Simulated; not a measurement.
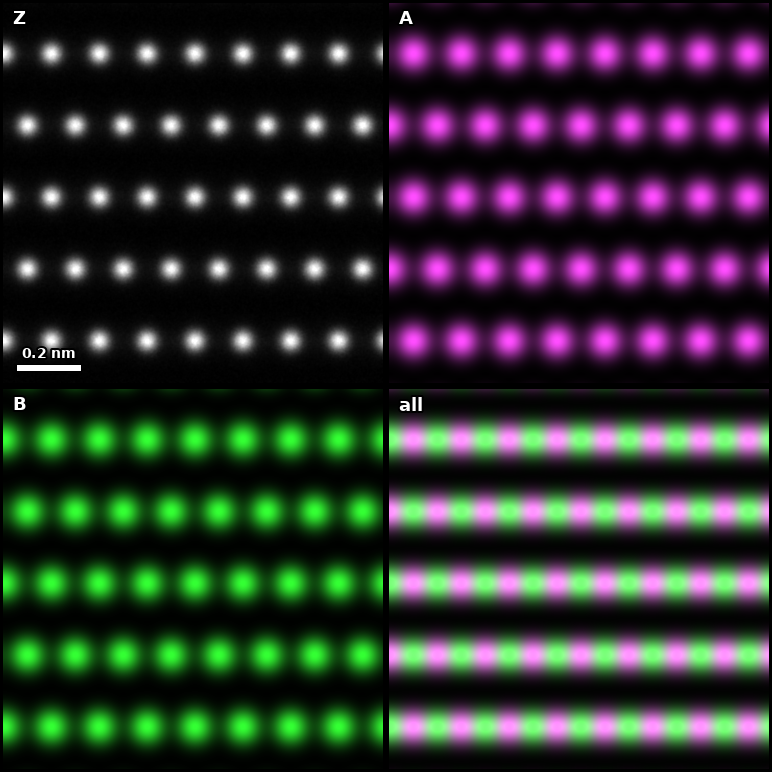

In2O (Fm-3m, No. 225) along [221]. Panel Z: Simulated incoherent Z contrast: every atom adds Z^1.7 spread by a probe of 0.50 Å full width; channelling and multiple scattering are left out. The probe carries 25 % of its weight in a tail 2.5 times as wide. Shot noise was added. The other panels are simulated element maps (the number of atoms of one element along the beam, blurred by 0.9 Å; each on its own scale, no channelling); the last overlays them. Structure: the end point of a relaxation with DFT, PBE, PAW with the program's default frozen-core files, scalar-relativistic; the starting structure was generated, so it need not be a known form of this composition.

```yaml
crystal:
  lattice:
    - [6.41254, 0.00000, 0.00000]
    - [0.00000, 6.41254, 0.00000]
    - [0.00000, 0.00000, 6.41254]
  atoms:
    - { symbol: O, position: [0.00000, 0.00000, 0.00000] }
    - { symbol: In, position: [0.25000, 0.75000, 0.75000] }
    - { symbol: In, position: [0.25000, 0.25000, 0.75000] }
    - { symbol: O, position: [0.00000, 0.50000, 0.50000] }
    - { symbol: In, position: [0.25000, 0.25000, 0.25000] }
    - { symbol: In, position: [0.25000, 0.75000, 0.25000] }
    - { symbol: O, position: [0.50000, 0.00000, 0.50000] }
    - { symbol: In, position: [0.75000, 0.75000, 0.25000] }
    - { symbol: In, position: [0.75000, 0.25000, 0.25000] }
    - { symbol: O, position: [0.50000, 0.50000, 0.00000] }
    - { symbol: In, position: [0.75000, 0.25000, 0.75000] }
    - { symbol: In, position: [0.75000, 0.75000, 0.75000] }
```

Q: Which element does each lettered map show?

A: O, B: In. The projected cell (1.51 × 2.39 Å, 108°) holds 2 columns: 1 of O and 1 of In. No column is shared by two of the mapped elements.

Cost: the run behind this (3 atoms in its input) took 12 s (wall time) on one thread of Intel Xeon 6975P-C (Granite Rapids), with a peak memory of 0.43 GiB. Command: `dft run input.yaml --threads 1 --pin off --max-ram 4096MiB --backend cpu --events-out ev --progress --plain --runs-dir out`. The host was shared, so the time is rough. The program was a development build.
